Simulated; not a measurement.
# Run report: Ag, single-point calculation

System: Ag (1 atom in the cell).
Method: DFT, PBE, all-electron PAW with datasets made for the crystal, scalar-relativistic, no spin polarisation.

It belongs to a series of runs on one base structure; here: volume scaled by 0.88, crystal datasets. Figures and captions count atoms from 1; the log counts them from 0 in places.

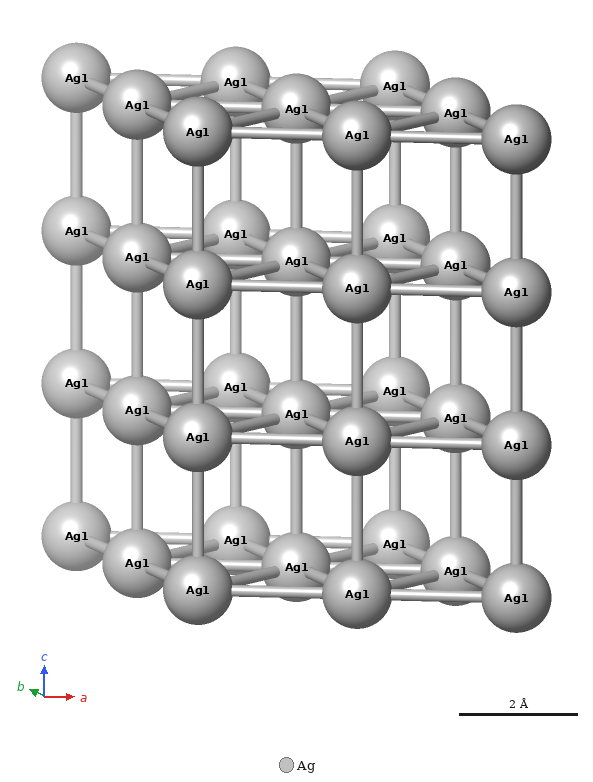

Fig. 1: The structure as given in the input (ball-and-stick view of the cell of the calculation, repeated 2 × 2 × 3, seen slightly off an axis; atoms are numbered from 1 in the order of the input). Near neighbours in the crystal (not all of them lie inside the picture): Ag has 8 Ag at 2.64 to 2.73 Å.

**Results in brief**

```tsv
quantity	value
outcome	converged
space group (tolerance 0.01 Å)	P6/mmm (191)
electrons in bands	11
free energy	−144656.0305 eV
Fermi energy	18.677 eV
pressure	14.08 GPa
largest force (length of the vector)	under 0.001 eV/Å
hardware	1 thread of Arm Neoverse V1, 24 GiB of memory available, shared host
wall time	9 s
peak memory	0.41 GiB
```

The cell is under a pressure of 14.1 GPa at this level, so it is not at its volume of zero pressure.

**Input**
```yaml
crystal:
  lattice:
    - [2.7330660471, 0.0, 0.0]
    - [-1.3665330236, 2.366904627, 0.0]
    - [0.0, 0.0, 2.6427105835]
  atoms:
    - { symbol: Ag, position: [0.0, 0.0, 0.0] }
kpoints:
  mp_grid: { grid: [15, 15, 14] }
scf:
  occupations: { method: fermi_dirac, width: 0.08 }
hamiltonian:
  xc: pbe
  pseudopotentials: { kind: all_electron, datasets: crystal }
output:
  forces: true
  stress: true
  eigenvalues: true
```

Launched with:
```bash
dft run input.yaml --threads 1 --pin off --max-ram 2048MiB --backend cpu --events-out ev --progress --plain --runs-dir out
```

**Output**
```
hamiltonian.pseudopotentials.datasets: crystal makes datasets for this crystal and solves the spheres of its atoms anew in each pass: cutoff 280.0 eV, the density's 1120.0 eV; recipe 46bddf5406ed.33, for an error of 0.50 meV an atom under PBE, 0.5 meV for the cell; an energy difference from a run of another recipe may be off by several times the error for the cell, under r2SCAN by more, where some 0.1 meV an atom stays at smaller errors; Ag in spheres of 1.318 Å, 11 of its electrons in bands, 8 on its site; only band paths and densities of states list, in semicore columns, the levels of the semicore shells that are solved separately: 4s of Ag, 4p of Ag
Engine: dft, aarch64-unknown-linux-gnu
Pseudopotentials: kind: all_electron
Pseudopotential: Ag, paw, valence charge 19, recommended cutoff 280 eV (normal), crystal/all_electron/pbe/scalar/gaussian/Ag, Koelling and Harmon's equation, gaussian nucleus
Functional definition: PBE
  parameter kappa = 0.804
  parameter beta = 0.06672455060314922
  exchange = pbe_x(kappa = kappa, mu = beta*pi^2/3)
  correlation = pbe_c(beta = beta)
Crystal: 1 atoms, lattice volume = 17.095 Å³
Basis set: ecut = 280 eV, 199 PW (Γ), exchange–correlation on 30×30×30 points (8 copies of the dense FFT grid, shifted against one another)
Bands: 10, of which v1, the nominal top of the filled ones, is band 6 counted from 1 (5 counted from 0)
Symmetry: 24 space group operations
Space group: P6/mmm (ITA 191), of the structure as read, at distance tolerance 2.6e-5 Å
k-points: 216 of 3150
Non-local potential: Ag, projectors of the file, l = 0: 1, l = 1: 1, l = 2: 2
PAW form: soft (Blöchl's): semilocal exchange-correlation on the pseudo side does not see the compensation charge
PAW one-centre angular grid: Ag, 590 points (default); XC on its mesh's 1861 points in the sphere
Initial density: superposition of atomic densities (neutral atoms: chi_scale 0, normalization atom)
Initial wavefunctions: pseudopotential atomic-orbital guess
Functional: x = pbe(κ = 0.804, μ = 0.2195149727645171), c = pbe(β = 0.06672455060314922)
iter 1 solved again at ethr=9.49e-3 eV; its pass at ethr=1.00e-1 eV (dr2=1.04e0 eV) is discarded
SCF iter   1: F=—  HF=-144656.306392 eV  |F-HF|=—  |Δ(HF+E_count)|=         —  Δρ=7.86e-2  dr2=1.05e0  ethr=9.49e-3  ⟨swp⟩=2.3  Hψ=12847  notcnv=0
preconditioner: auto → none  [metal: Δε(μ)=0.063 eV  Ē_g=15.971 eV  σ=0.080 eV  W_gap=0.19  n_scr=2 (ndim 8)  ℏωp=29.8 eV  f_vac=0.000  D(μ)=0.24/eV (n_scr^D=0)  sad-step TF]
SCF iter   2: F=—  HF=-144656.100935 eV  |F-HF|=—  |Δ(HF+E_count)|=   2.05e-1  Δρ=3.19e-2  dr2=1.93e-1  ethr=9.49e-3  ⟨swp⟩=2.7  Hψ=4482  notcnv=0
iter 3 solved again at ethr=1.19e-5 eV; its pass at ethr=1.76e-3 eV (dr2=1.30e-3 eV) is discarded
SCF iter   3: F=—  HF=-144656.021364 eV  |F-HF|=—  |Δ(HF+E_count)|=   7.96e-2  Δρ=3.78e-3  dr2=1.27e-3  ethr=1.19e-5  ⟨swp⟩=2.2  Hψ=9445  notcnv=0
SCF iter   4: F=—  HF=-144656.030549 eV  |F-HF|=—  |Δ(HF+E_count)|=   9.19e-3  Δρ=5.68e-3  dr2=4.41e-3  ethr=1.16e-5  ⟨swp⟩=3.0  Hψ=4654  notcnv=0
SCF iter   5: F=—  HF=-144656.030488 eV  |F-HF|=—  |Δ(HF+E_count)|=   6.09e-5  Δρ=9.70e-4  dr2=1.15e-4  ethr=1.16e-5  ⟨swp⟩=3.0  Hψ=4780  notcnv=0
SCF iter   6: F=—  HF=-144656.030500 eV  |F-HF|=—  |Δ(HF+E_count)|=   1.22e-5  Δρ=9.62e-5  dr2=1.46e-6  ethr=1.05e-6  ⟨swp⟩=2.4  Hψ=5044  notcnv=0  defer=1
SCF iter   7: F=-144656.030517 eV  HF=-144656.030517 eV  |F-HF|=5.82e-10  |Δ(HF+E_count)|=   1.70e-5  Δρ=6.60e-6  dr2=2.99e-9  ethr=1.32e-8  ⟨swp⟩=3.0  Hψ=4031  notcnv=0
SCF 1 converged in 7 iterations: F = -144656.030519 eV  dr2 = 2.99e-9
  Residual-converged pass: ⟨swp⟩=3.9  Hψ=4960  notcnv=0  max |occ|·‖R‖ = 3.7e-6 eV (tolerance 3.7e-6 eV)  dr2=2.71e-9  dr2_onsite=6.43e-9  max |Δocc| = 2.9e-9
  greatest PAW one-centre occupation: 0.919 electrons in one spin orbital (limit 2), on the Ag atom at site 0 (counted from 0), in its partial waves of l = 2
```

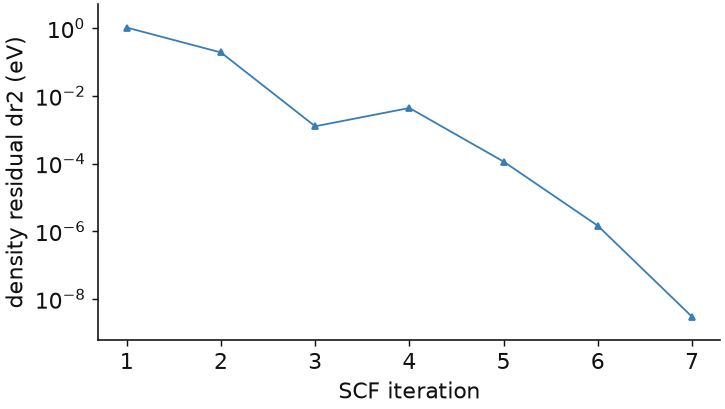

Fig. 2: Convergence of the self-consistent field: density residual dr2 against the SCF iteration. The residual comes down, with one marked jump up, by a factor of about 3, at step 4.

```
SCF converged after 7 iterations
Free energy (F): -144656.030519 eV
Harris-Foulkes:  -144656.030519 eV  (|F-HF|=5.82e-10)
Internal energy: -144656.026018 eV  (E = F + TS)
E sigma→0 (E₀):  -144656.028269 eV
Entropy (-TS):   -0.004502 eV (-4.502 meV/atom)
Past the cutoff: the bands carry plane waves up to 1.75 times it, of which those up to 1.5 times it add -0.000432 eV an atom, each by itself; the spheres take 0.000528 eV an atom off the energy for waves past 1.75 times it
By the cutoff:   a pressure is off by up to 0.011 GPa (1.2 times the spheres' own share and the shells' term, over an atom's volume, and 0.004 GPa: a bound that held against runs at twice the plane waves)
Past the cutoffs: a stress includes 0.0033 GPa for waves and charges beyond them, in addition to the slope of what the spheres take
In the spheres:  the bands' charges fall short by 8.5e-8 e at most (sound up to 1e-3), those of shells solved beside the bands by 4.4e-7 e (sound up to 5e-4)
Fermi energy:    18.676732 eV
--- Per-component energies (eV) ---
  E_band       = 157.432636
  E_kinetic    = 152.700013
  E_local      = -1967.641915  (includes V_loc(G=0)·N_el)
  E_nonlocal   = 291.151654
  E_hartree    = 1014.381714
  E_xc         = -64.979590
  E_vxc        = -76.741612  (∫ρ·V_xc dr)
  E_paw        = -146514.448339  (= ΣΔE_a)
  E_vpaw       = -5588.333071  (= ΣTr[D̂ρ^β])
  E_ewald      = -2884.726000
  E_smearing   = -0.004502  (= −TS)
  E_closure    = 5317.536445  (closes the sum)
  Σ components = -144656.030519   (vs F -144656.030519, Δ=0.00e0)
  The terms above E_closure are by the made datasets' own strengths, without shells solved beside the bands.
--- Forces (eV/Å), atoms counted from 1 ---
  atom   1  Ag     0.00000000     0.00000000     0.00000000
  max |Σ_I F_I| component: 6.57e-32 eV/Å
--- Stress (GPa, compression-positive) ---
       14.074555      -0.000000       0.000000
       -0.000000      14.074555      -0.000000
        0.000000      -0.000000      14.093696
  P = ⅓ Tr σ = 14.0809 GPa (140.809 kbar)
  It holds what live shells' own plane waves past their cutoff add
--- Band table (eV; the first three rows and the last of 216) ---
  k-point 0: bands = ["10.9985", "12.1595", "13.8510", "13.8510", "15.8700", "15.8700", "32.8659", "35.0660"]
  k-point 1: bands = ["11.1078", "12.2596", "13.8628", "13.8628", "15.8116", "15.8116", "31.8136", "35.1591"]
  k-point 2: bands = ["11.3897", "12.5921", "13.8961", "13.8961", "15.6512", "15.6512", "29.7337", "35.4349"]
  k-point 215: bands = ["12.9806", "12.9806", "14.3169", "14.3169", "16.4277", "26.0182", "27.8827", "27.8827"]
```
